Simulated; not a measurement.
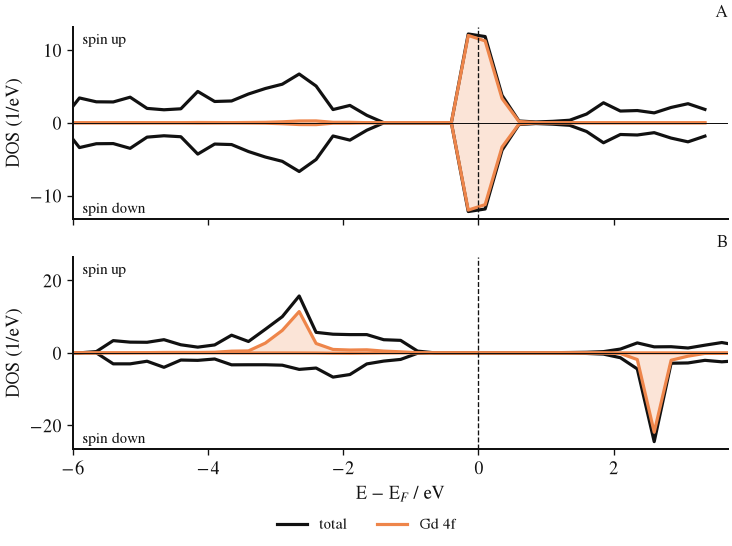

Spin-resolved densities of states of GdBi2IO4, space group P4/mmm (No. 123), 8 atoms in the cell, a structure borrowed from another compound, in two magnetic states on the same cell (spin down negative; each from its own Fermi level; a run without spin polarisation is drawn as two equal halves). Method: DFT with PBE, PAW plane waves, spin-polarised, 6×6×3 k mesh, Fermi-Dirac smearing of 0.1 eV.

> Which panel is which state: non-magnetic and ferromagnetic?

A is non-magnetic (metal); B is ferromagnetic (net moment 7.0 μB, local moments 7.0 μB in all, gap 1.27 eV). Unequal spin channels mark a net moment; equal ones mean that moments cancel or are absent.

> Which of these states is lowest in energy?

The ferromagnetic one; the non-magnetic state lies 957 meV an atom higher. Other orders weren't compared here.

The structure was built from a prototype or by substitution, so it need not be a known phase. The atoms aren't at rest in this cell (largest force 0.6 eV/Å), so the relaxed material can differ. Spin-orbit coupling is left out, which matters for Bi and Gd.

Timing: of two timed runs behind this (inputs of 8 atoms), the shorter took 58 s of wall time and the longer 94 s, on one thread (processor not recorded). The program was a development build.
